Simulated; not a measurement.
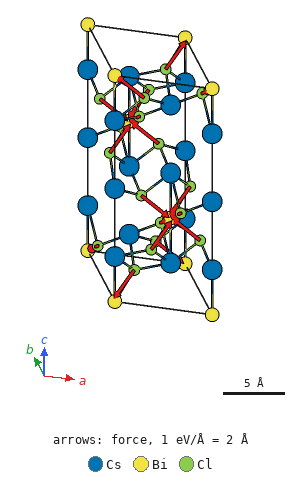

Starting geometry of crystalline Cs₃BiCl₆ (built on the Na3YCl6-148 type type) with the computed forces as red arrows. The picture is a ball-and-stick view of the conventional cell (3 times the calculation's cell), seen from a free direction. Lengths and directions refer to the drawn axes.

All numbers below come from DFT, PBEsol, plane waves, PAW.

The input:
```yaml
crystal:
  lattice:
    - [4.13385483, 2.3866822, 7.29100163]
    - [-4.13385483, 2.3866822, 7.29100163]
    - [0.0, -4.7733644, 7.29100163]
  atoms:
    - { symbol: Cs, position: [0.80074757, 0.80074757, 0.80074757] }
    - { symbol: Cs, position: [0.5, 0.5, 0.5] }
    - { symbol: Cs, position: [0.19925243, 0.19925243, 0.19925243] }
    - { symbol: Bi, position: [0.0, 0.0, 0.0] }
    - { symbol: Cl, position: [0.22195533, 0.62730978, 0.89064587] }
    - { symbol: Cl, position: [0.89064587, 0.22195533, 0.62730978] }
    - { symbol: Cl, position: [0.62730978, 0.89064587, 0.22195533] }
    - { symbol: Cl, position: [0.37269022, 0.10935413, 0.77804467] }
    - { symbol: Cl, position: [0.10935413, 0.77804467, 0.37269022] }
    - { symbol: Cl, position: [0.77804467, 0.37269022, 0.10935413] }
kpoints:
  mp_grid: { grid: [4, 4, 4] }
hamiltonian:
  xc: pbesol
scf:
  occupations: { method: fermi_dirac, width: 0.03 }
relax:
  f_tol: 0.01
  cell: {}
  max_steps: 120
```

Run as
```bash
dft run input.yaml --threads 4 --pin off --max-ram 4608MiB --backend cpu --events-out ev --progress --plain --runs-dir out
```

Is this structure relaxed? If not, where do the atoms go?

It isn't relaxed: the largest force vector, on Cl atoms, is 1.52 eV/Å. The final displacements follow the starting forces only in part (cosine between the two patterns 0.63). The largest moves relative to the cell, 0.57 Å, are those of Cs1 and Cs3. Cs1 goes along −c. Largest moves by element: Cs 0.57 Å, Cl 0.36 Å. Bi stays in place. Cell: a = b 8.268 → 8.430 Å (+2.0 %), c 21.873 → 19.133 Å (−12.5 %). Volume −9.1 %. Among the contacts that change: Bi4–Cl10 3.109 → 2.711 Å, Cs1–Cl10 3.222 → 3.435 Å, Cs1–Cl5 3.483 → 3.553 Å, Cs2–Cl10 3.289 → 3.357 Å. Bond angles that change, for instance: Cs3–Cl6–Bi4 124.5° → 117.3°, Cs2–Cl6–Bi4 139.7° → 146.9°, Cs1–Cl6–Cs3 95.9° → 101.7°. The space group stays R-3 (No. 148). Over 7 accepted moves (8 points after the start) the energy falls by 233 meV per atom. Largest force component: 1.2 eV/Å at the start, 0.0011 eV/Å at the end. The pressure goes from −2.00 to 0.00 GPa. At 1 point the geometry stayed and the basis and grid were re-selected for the new cell (energy shift of 0.1 meV per atom at most each time).

Run time: the PBEsol relaxation behind this (10 atoms in its input) needed 91 s (wall time) on 4 threads of Intel Xeon at 2.5 GHz (Skylake/Cascade Lake), with a peak memory of 1.1 GiB. The host was shared, so the time is rough. The program was a development build.
